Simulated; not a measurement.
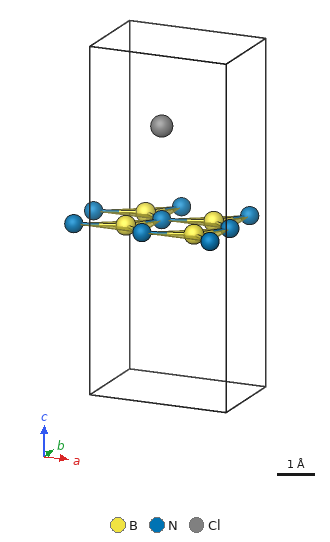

The structure (polyhedral view of the cell of the calculation, with the vacuum cut short, seen slightly off an axis; polyhedra are completed across the faces of the cell).

**B4N4Cl: single-point calculation**

The run: single-point calculation of B4N4Cl (slab, 9 atoms in the cell). Method and program: DFT, PBE, dispersion d3bj, plane waves, PAW, PAW set soft_1, spin-polarised.

Figures and captions count atoms from 1; the log counts them from 0 in places.

### The input
```yaml
crystal:
  lattice:
    - [5.016356561, -1.0e-10, 0.0]
    - [-2.5081782804, 4.3442922163, 0.0]
    - [0.0, 0.0, 15.5]
  atoms:
    - { symbol: B, position: [0.1666666667, 0.3333333333, 0.2580645161] }
    - { symbol: B, position: [0.1666666667, 0.8333333333, 0.2580645161] }
    - { symbol: B, position: [0.6666666667, 0.3333333333, 0.2580645161] }
    - { symbol: B, position: [0.6666666667, 0.8333333333, 0.2580645161] }
    - { symbol: "N", position: [0.3333333333, 0.1666666667, 0.2580645161] }
    - { symbol: "N", position: [0.3333333333, 0.6666666667, 0.2580645161] }
    - { symbol: "N", position: [0.8333333333, 0.1666666667, 0.2580645161] }
    - { symbol: "N", position: [0.8333333333, 0.6666666667, 0.2580645161] }
    - { symbol: Cl, position: [0.3333333333, 0.6666666667, 0.4239883323], spin: 1.0 }
kpoints:
  mp_grid: { grid: [6, 6, 1] }
hamiltonian:
  xc: pbe
  pseudopotentials: { kind: paw, paw: { folder: soft_1 } }
  dispersion: d3bj
scf:
  occupations: { method: gaussian, width: 0.05 }
  lower_state_search: "off"
output:
  forces: true
  eigenvalues: true
magnetization:
  spin_polarized: true
efield:
  axis: 3
  dipole_correction: true
  ramp_width: 0.04
```

Machine: 1 thread of Arm Neoverse V1, 24 GiB of memory available, shared host.

Launch command:
```bash
dft run input.yaml --threads 1 --pin off --max-ram 3072MiB --backend cpu --events-out ev --progress --plain --runs-dir out
```

### Output
```
Engine: dft, aarch64-unknown-linux-gnu
Pseudopotentials: kind: paw
Pseudopotential: B, paw, valence charge 3, recommended cutoff 420 eV (normal), [file]
Pseudopotential: N, paw, valence charge 5, recommended cutoff 420 eV (normal), [file]
Pseudopotential: Cl, paw, valence charge 7, recommended cutoff 420 eV (normal), [file]
Functional definition: PBE
  parameter kappa = 0.804
  parameter beta = 0.06672455060314922
  exchange = pbe_x(kappa = kappa, mu = beta*pi^2/3)
  correlation = pbe_c(beta = beta)
Crystal: 9 atoms, lattice volume = 337.784 Å³
Basis set: ecut = 420 eV, 6645 PW (Γ), exchange–correlation on 72×72×216 points (8 copies of the dense FFT grid, shifted against one another)
Bands: 29, of which v1, the nominal top of the filled ones, is band 20 counted from 1 (19 counted from 0)
Symmetry: 6 space group operations
k-points: 7 of 36 (time reversal used)
Non-local potential: B, projectors of the file, l = 0: 2, l = 1: 2, l = 2: 1
Non-local potential: N, projectors of the file, l = 0: 2, l = 1: 2, l = 2: 1
Non-local potential: Cl, projectors of the file, l = 0: 2, l = 1: 2, l = 2: 1
PAW form: soft (Blöchl's): semilocal exchange-correlation on the pseudo side does not see the compensation charge
PAW one-centre angular grid: B, 110 points (default); XC on 64 Gauss nodes
PAW one-centre angular grid: N, 110 points (default); XC on 64 Gauss nodes
PAW one-centre angular grid: Cl, 110 points (default); XC on 64 Gauss nodes
Initial density: superposition of atomic densities (neutral atoms: chi_scale 0, normalization atom)
Starting moments: Σ|m| = 1 μB on 1 of 9 sites
Initial wavefunctions: pseudopotential atomic-orbital guess
Functional: x = pbe(κ = 0.804, μ = 0.2195149727645171), c = pbe(β = 0.06672455060314922)
SCF iter   1: F=—  HF=-3255.751725 eV  |F-HF|=—  |Δ(HF+E_count)|=         —  Δρ=4.06e-2 (↑3.90e-2 ↓4.06e-2)  dr2=2.10e1  dr2_m=1.71e-1  M=1.000 μB ∫|m|=1.029 μB  β_m=0.30  ethr=3.10e-3  p=-0.000 e·Å  D=-5.23e-8 V/Å  ΔV_dip=0.00 eV  dr2_dipole=3.28e-3  V_vac-E_F(+/−)=8.19/8.19 eV  ⟨swp⟩=8.0  Hψ=2273  notcnv=0  defer=7
efield: sawtooth ramp at fractional position 0.8210 (placed from the atoms, in the widest stretch of the axis that holds none; the zero of the levels goes with the place), width 0.0400; the density the first Hamiltonian is built on has a dipole p = -0.000 e·Å; the dipole correction subtracts the counter field D = -5.23e-8 V/Å, which shifts the + side's vacuum level by +0.00 eV against the − side's; the planar-averaged density in the ramp window peaks in size at 2.9e-6 e/Å³
preconditioner: auto → Resta (q_TF=auto, 1.904 Å⁻¹)  ε∞=1.6  [insulator: Δε(μ)=0.267 eV  Ē_g=15.748 eV  σ=0.050 eV  W_gap=1.00  n_scr=50 (ndim 8)  ℏωp=12.6 eV  f_vac=0.634  D(μ)=0.00/eV (n_scr^D=0)  ε∞_Penn≈1.6  vacuum switching on, ρ_ref=1.8e-2 e/Å³]
spin=Collinear: Resta preconditioning applied to the charge; magnetization (m = ρ↑ − ρ↓) channel mixes plain (no charge-response kernel on spin).
SCF iter   2: F=—  HF=-3250.155980 eV  |F-HF|=—  |Δ(HF+E_count)|=    5.60e0  Δρ=1.99e-2 (↑1.82e-2 ↓1.99e-2)  dr2=4.00e0  dr2_m=9.84e-2  M=1.000 μB ∫|m|=1.021 μB  β_m=0.30  ethr=3.10e-3  p=0.015 e·Å  D=7.95e-3 V/Å  ΔV_dip=-0.12 eV  dr2_dipole=4.31e-2  V_vac-E_F(+/−)=7.82/7.94 eV  ⟨swp⟩=3.4  Hψ=965  notcnv=0  defer=62  κ⁻¹=1.0e0(r=1)
SCF iter   3: F=—  HF=-3249.075630 eV  |F-HF|=—  |Δ(HF+E_count)|=    1.08e0  Δρ=1.19e-2 (↑9.98e-3 ↓1.19e-2)  dr2=8.43e-1  dr2_m=5.95e-2  M=1.000 μB ∫|m|=1.025 μB  β_m=0.30  ethr=3.10e-3  p=-0.113 e·Å  D=-6.03e-2 V/Å  ΔV_dip=0.94 eV  dr2_dipole=2.40e-2  V_vac-E_F(+/−)=7.50/6.57 eV  ⟨swp⟩=2.6  Hψ=843  notcnv=0  defer=62  κ⁻¹=3.2e-2(r=2)
SCF iter   4: F=—  HF=-3248.882099 eV  |F-HF|=—  |Δ(HF+E_count)|=   1.94e-1  Δρ=4.28e-3 (↑4.10e-3 ↓4.28e-3)  dr2=1.07e-1  dr2_m=3.08e-2  M=1.000 μB ∫|m|=1.031 μB  β_m=1.00  ethr=2.16e-3  p=-0.271 e·Å  D=-1.45e-1 V/Å  ΔV_dip=2.25 eV  dr2_dipole=9.65e-3  V_vac-E_F(+/−)=7.53/5.28 eV  ⟨swp⟩=4.1  Hψ=861  notcnv=0  defer=70  κ⁻¹=2.8e-3(r=3)
SCF iter   5: F=—  HF=-3248.904623 eV  |F-HF|=—  |Δ(HF+E_count)|=   2.25e-2  Δρ=2.29e-3 (↑1.70e-3 ↓2.29e-3)  dr2=1.97e-2  dr2_m=2.83e-3  M=1.000 μB ∫|m|=1.052 μB  β_m=0.30  ethr=2.74e-4  p=-0.233 e·Å  D=-1.25e-1 V/Å  ΔV_dip=1.94 eV  dr2_dipole=8.81e-4  V_vac-E_F(+/−)=7.37/5.43 eV  ⟨swp⟩=3.0  Hψ=711  notcnv=0  defer=68  κ⁻¹=2.8e-3(r=4)
SCF iter   6: F=—  HF=-3248.907039 eV  |F-HF|=—  |Δ(HF+E_count)|=   2.42e-3  Δρ=9.42e-4 (↑9.42e-4 ↓9.22e-4)  dr2=3.49e-3  dr2_m=1.24e-3  M=1.000 μB ∫|m|=1.053 μB  β_m=1.00  ethr=5.04e-5  p=-0.253 e·Å  D=-1.35e-1 V/Å  ΔV_dip=2.10 eV  dr2_dipole=2.50e-6  V_vac-E_F(+/−)=7.42/5.32 eV  ⟨swp⟩=3.1  Hψ=761  notcnv=0  defer=62  κ⁻¹=9.8e-5(r=5)
SCF iter   7: F=—  HF=-3248.909301 eV  |F-HF|=—  |Δ(HF+E_count)|=   2.26e-3  Δρ=4.05e-4 (↑2.23e-4 ↓4.05e-4)  dr2=1.43e-3  dr2_m=1.80e-4  M=1.000 μB ∫|m|=1.058 μB  β_m=0.30  ethr=8.96e-6  p=-0.253 e·Å  D=-1.35e-1 V/Å  ΔV_dip=2.10 eV  dr2_dipole=2.87e-4  V_vac-E_F(+/−)=7.42/5.32 eV  ⟨swp⟩=2.0  Hψ=605  notcnv=0  defer=62  κ⁻¹=8.2e-6(r=6)
SCF iter   8: F=—  HF=-3248.909465 eV  |F-HF|=—  |Δ(HF+E_count)|=   1.64e-4  Δρ=1.38e-4 (↑1.38e-4 ↓9.67e-5)  dr2=3.14e-5  dr2_m=3.58e-5  M=1.000 μB ∫|m|=1.058 μB  β_m=1.00  ethr=3.66e-6  p=-0.259 e·Å  D=-1.39e-1 V/Å  ΔV_dip=2.15 eV  dr2_dipole=3.52e-6  V_vac-E_F(+/−)=7.45/5.30 eV  ⟨swp⟩=2.3  Hψ=463  notcnv=0  defer=62  κ⁻¹=4.2e-7(r=7)
SCF iter   9: F=—  HF=-3248.909616 eV  |F-HF|=—  |Δ(HF+E_count)|=   1.51e-4  Δρ=6.72e-5 (↑3.60e-5 ↓6.72e-5)  dr2=8.91e-6  dr2_m=7.10e-6  M=1.000 μB ∫|m|=1.059 μB  β_m=0.30  ethr=8.05e-8  p=-0.259 e·Å  D=-1.39e-1 V/Å  ΔV_dip=2.15 eV  dr2_dipole=5.45e-7  V_vac-E_F(+/−)=7.44/5.30 eV  ⟨swp⟩=2.1  Hψ=645  notcnv=0  defer=62  κ⁻¹=1.5e-7(r=8)
SCF iter  10: F=—  HF=-3248.909722 eV  |F-HF|=—  |Δ(HF+E_count)|=   1.07e-4  Δρ=4.59e-5 (↑3.50e-5 ↓4.59e-5)  dr2=2.22e-6  dr2_m=4.78e-6  M=1.000 μB ∫|m|=1.060 μB  β_m=1.20  ethr=2.28e-8  p=-0.259 e·Å  D=-1.39e-1 V/Å  ΔV_dip=2.15 eV  dr2_dipole=2.45e-7  V_vac-E_F(+/−)=7.44/5.30 eV  ⟨swp⟩=2.0  Hψ=580  notcnv=0  defer=62
Mixer restart at iter 10: flushing history
spin-set hold released at iteration 10 (site moments contracting): the magnetisation degrees of freedom join the quasi-Newton model from the next iteration; the mixer history was flushed
SCF iter  11: F=—  HF=-3248.909768 eV  |F-HF|=—  |Δ(HF+E_count)|=   4.51e-5  Δρ=1.63e-5 (↑1.04e-5 ↓1.63e-5)  dr2=2.44e-6  dr2_m=2.74e-7  M=1.000 μB ∫|m|=1.060 μB  β_m=1.20  ethr=5.69e-9  p=-0.259 e·Å  D=-1.39e-1 V/Å  ΔV_dip=2.15 eV  dr2_dipole=3.83e-7  V_vac-E_F(+/−)=7.45/5.30 eV  ⟨swp⟩=2.6  Hψ=653  notcnv=0  defer=62  κ⁻¹=1.0e0(r=1)
SCF iter  12: F=—  HF=-3248.909803 eV  |F-HF|=—  |Δ(HF+E_count)|=   3.52e-5  Δρ=7.39e-6 (↑7.39e-6 ↓6.63e-6)  dr2=3.70e-7  dr2_m=2.59e-8  M=1.000 μB ∫|m|=1.060 μB  β_m=1.20  ethr=5.69e-9  p=-0.259 e·Å  D=-1.39e-1 V/Å  ΔV_dip=2.15 eV  dr2_dipole=2.99e-11  V_vac-E_F(+/−)=7.45/5.29 eV  ⟨swp⟩=2.0  Hψ=621  notcnv=0  defer=62  κ⁻¹=5.9e-1(r=2)
SCF iter  13: F=—  HF=-3248.909817 eV  |F-HF|=—  |Δ(HF+E_count)|=   1.44e-5  Δρ=4.75e-6 (↑4.75e-6 ↓4.52e-6)  dr2=1.70e-7  dr2_m=9.23e-9  M=1.000 μB ∫|m|=1.060 μB  β_m=1.20  ethr=2.56e-10  p=-0.259 e·Å  D=-1.39e-1 V/Å  ΔV_dip=2.15 eV  dr2_dipole=2.84e-9  V_vac-E_F(+/−)=7.45/5.29 eV  ⟨swp⟩=18.4  Hψ=3009  notcnv=0  κ⁻¹=1.7e-2(r=3)
SCF iter  14: F=—  HF=-3248.909832 eV  |F-HF|=—  |Δ(HF+E_count)|=   1.54e-5  Δρ=2.28e-6 (↑1.40e-6 ↓2.28e-6)  dr2=6.10e-8  dr2_m=2.83e-9  M=1.000 μB ∫|m|=1.060 μB  β_m=1.20  ethr=2.56e-10  p=-0.259 e·Å  D=-1.39e-1 V/Å  ΔV_dip=2.15 eV  dr2_dipole=1.07e-8  V_vac-E_F(+/−)=7.45/5.29 eV  ⟨swp⟩=8.9  Hψ=2060  notcnv=0  κ⁻¹=2.6e-3(r=4)
SCF iter  15: F=-3248.909833 eV  HF=-3248.909833 eV  |F-HF|=2.42e-8  |Δ(HF+E_count)|=   9.23e-7  Δρ=7.10e-7 (↑6.10e-7 ↓7.10e-7)  dr2=2.93e-9  dr2_m=1.57e-10  M=1.000 μB ∫|m|=1.060 μB  ethr=1.56e-10  p=-0.259 e·Å  D=-1.39e-1 V/Å  ΔV_dip=2.15 eV  dr2_dipole=1.08e-10  V_vac-E_F(+/−)=7.45/5.29 eV  ⟨swp⟩=7.6  Hψ=1780  notcnv=0
SCF 1 converged in 15 iterations: F = -3248.909833 eV  dr2 = 2.93e-9
  greatest PAW one-centre occupation: 0.919 electrons in one spin orbital (limit 2), on the Cl atom at site 8 (counted from 0), in its partial waves of l = 0
```

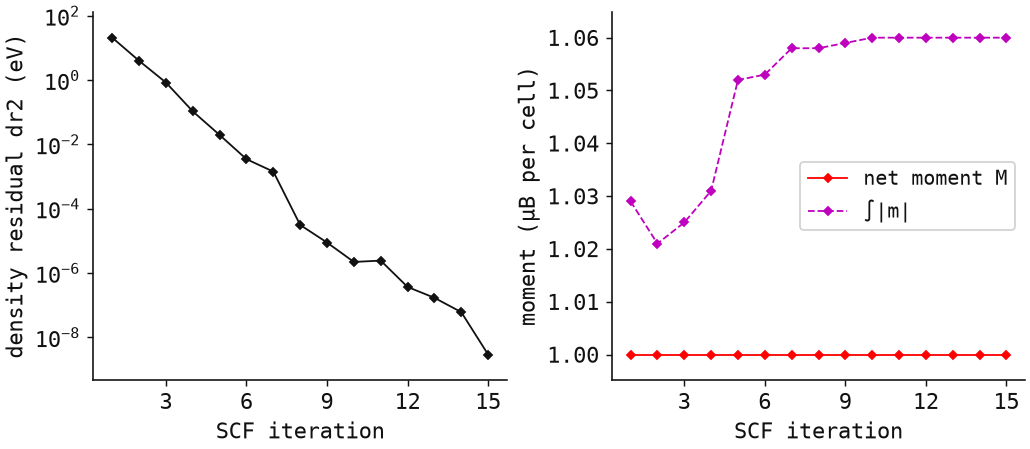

Convergence of the self-consistent field: density residual dr2 and magnetic moment against the SCF iteration. The residual falls almost steadily, with no more than small rises. The net moment stays at 1.0 μB per cell.

```
this state was not tested for a lower state beside it, because the mixer in use, unlike msr1, does not test its closes by its own steps (another_mixer; see scf.mixing.algorithm and scf.lower_state_search)
SCF converged after 15 iterations
Magnetization: 1.0000 μB (20.0000 up, 19.0000 down)
Absolute magnetization: 1.0615 μB (∫|ρ↑−ρ↓|, with the PAW one-centre terms)
Spin contamination: 0.0028 ħ² per cell (⟨S²⟩ above its minimum at these occupations)
Per-site moments (μB) at R_I (Å): [(0.00031642770717119756, 0.5973401797355259), (0.00031642770717121713, 0.5973401797355258), (0.0007570813678914946, 0.5973401797355261), (0.0003164277071712031, 0.5973401797355261), (0.005761359052155301, 0.5973401797355261), (0.12535033192683143, 0.5973401797355261), (0.005761359052155305, 0.5973401797355259), (0.005761359052155298, 0.5973401797355258), (0.5847780215296572, 1.0608753998287501)]
Free energy (F): -3248.909833 eV
Harris-Foulkes:  -3248.909833 eV  (|F-HF|=2.42e-8)
Internal energy: -3248.909833 eV  (E = F + TS)
E sigma→0 (E₀):  -3248.909833 eV
Fermi energy:    -3.464669 eV
Dipole field:    D = -0.138994 V/Å  (p = -0.259463 e·Å, saw-weighted, corrected)
Work function:   Φ+ = 7.4485 eV   Φ− = 5.2940 eV
Levels:          The Fermi level and band energies are counted from a zero that moves with the ramp; work functions are not
--- Per-component energies (eV) ---
  E_band       = -410.177116
  E_kinetic    = 874.046644
  E_local      = -11292.596739  (includes V_loc(G=0)·N_el)
  E_nonlocal   = 203.928325
  E_hartree    = 5236.803632
  E_xc         = -473.164436
  E_vxc        = -567.165409  (∫ρ·V_xc dr)
  E_paw        = -1486.792864  (= ΣΔE_a)
  E_vpaw       = -97.566353  (= ΣTr[D̂ρ^β])
  E_aug_tail   = 0.003732  (compensation charges beyond the density's cutoff)
  E_efield     = 0.018032  (sawtooth field / dipole correction)
  E_vefield    = -4.432294  (∫n·V_field dr)
  E_ewald      = 3689.658331
  E_disp       = -0.814491  (pairwise vdW)
  E_smearing   = -0.000000  (= −TS)
  E_closure    = 0.000000  (closes the sum)
  Σ components = -3248.909833   (vs F -3248.909833, Δ=0.00e0)
--- Forces (eV/Å), atoms counted from 1 ---
  atom   1  B     -0.00000000    -0.86375254     0.31249346
  atom   2  B     -0.74803164     0.43187627     0.31249346
  atom   3  B      0.00000000    -0.00000000     0.19469119
  atom   4  B      0.74803164     0.43187627     0.31249346
  atom   5  N     -0.03455356    -0.01994951    -0.31372543
  atom   6  N     -0.00000000     0.00000000    -0.18642342
  atom   7  N      0.03455356    -0.01994951    -0.31372543
  atom   8  N      0.00000000     0.03989901    -0.31372543
  atom   9  Cl    -0.00000000    -0.00000000    -0.00448761
  max |Σ_I F_I| component: 8.42e-5 eV/Å
--- Band table (eV; the first three rows and the last of 14) ---
  k-point 0 ↑: bands = ["-21.6841", "-18.9298", "-18.4247", "-18.4247", "-16.7780", "-12.9264", "-12.9264", "-12.7009", "-9.3016", "-8.1810", "-8.1810", "-8.0280", "-6.1040", "-5.3403", "-5.3403", "-4.7629", "-4.7629", "-4.2988", "-4.2988", "-4.2623", "0.9791", "0.9791", "0.9830", "1.1288", "2.8693", "3.2467", "4.7480", "5.5291", "5.6994"]
  k-point 1 ↑: bands = ["-21.5545", "-19.1143", "-18.6238", "-18.4579", "-16.7753", "-12.6983", "-12.5828", "-12.2335", "-9.1414", "-8.5341", "-8.4380", "-7.9788", "-6.2672", "-5.8969", "-5.5951", "-5.1446", "-4.8783", "-4.3658", "-4.2373", "-4.2337", "1.1601", "1.1748", "1.3533", "1.6767", "3.1579", "3.4616", "4.9441", "5.5388", "5.7224"]
  k-point 2 ↑: bands = ["-21.1787", "-19.7566", "-18.7861", "-18.5216", "-16.7691", "-12.1237", "-11.9557", "-10.8611", "-9.3552", "-9.2266", "-8.6816", "-7.5836", "-7.2957", "-6.8907", "-6.2133", "-5.5861", "-5.0514", "-4.4024", "-4.2975", "-4.1691", "1.5656", "1.5986", "1.9963", "3.1149", "3.9051", "4.0781", "4.6131", "5.3763", "5.8956"]
  k-point 6 ↓: bands = ["-20.3089", "-19.9803", "-19.9751", "-17.9323", "-15.9604", "-11.8484", "-11.1260", "-9.5090", "-9.4924", "-9.4112", "-7.9419", "-7.9086", "-7.7584", "-7.4623", "-7.0272", "-6.9953", "-4.1354", "-4.0883", "-4.0561", "-2.9899", "0.8212", "3.5294", "3.5365", "3.5411", "4.5872", "4.6862", "4.7447", "5.5097", "5.5580"]
```

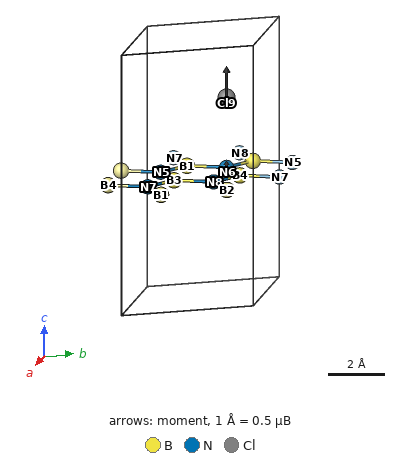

Magnetic moments of the sites as black arrows (ball-and-stick view of the cell of the calculation, with the vacuum cut short, seen slightly off an axis; neighbours outside the cell are drawn fainter; atoms are numbered from 1 in the order of the input); small moments hardly show. The run is collinear, so the axis drawn is arbitrary. Site moments: Cl9 (0.58 μB); N6 (0.13 μB). They are counted near the atoms and needn't add up to the moment of the cell.

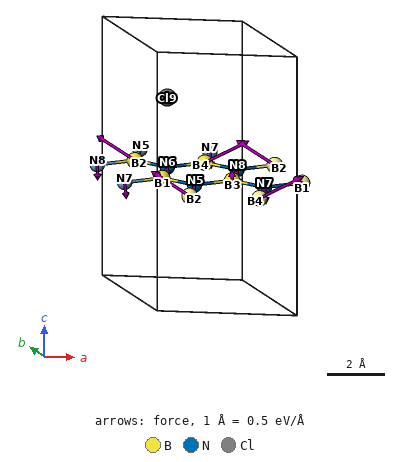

Forces on the atoms as pink arrows (ball-and-stick view of the cell of the calculation, with the vacuum cut short, seen slightly off an axis; neighbours outside the cell are drawn fainter; atoms are numbered from 1 in the order of the input); the smallest are left out. The largest act on B1, B2, B4 (0.92 eV/Å); N5, N7, N8 (0.32 eV/Å). The geometry is not a stationary point of this energy.

### Results in brief

| quantity | value |
| --- | --- |
| outcome | converged |
| electrons treated | 39 |
| free energy | −3248.9098 eV |
| Fermi energy | −3.465 eV |
| gap on the k-point mesh | 0.75 eV |
| net moment of the cell | 1.00 μB |
| integrated absolute moment | 1.06 μB |
| largest force (length of the vector) | 0.919 eV/Å |
| wall time | 22 s |
| peak memory | 0.49 GiB |

### Notes

Settings chosen away from the usual ones: scf.lower_state_search set to off; basis.ecutwfc removed. Warnings of the run: the state was not tested for a lower one.
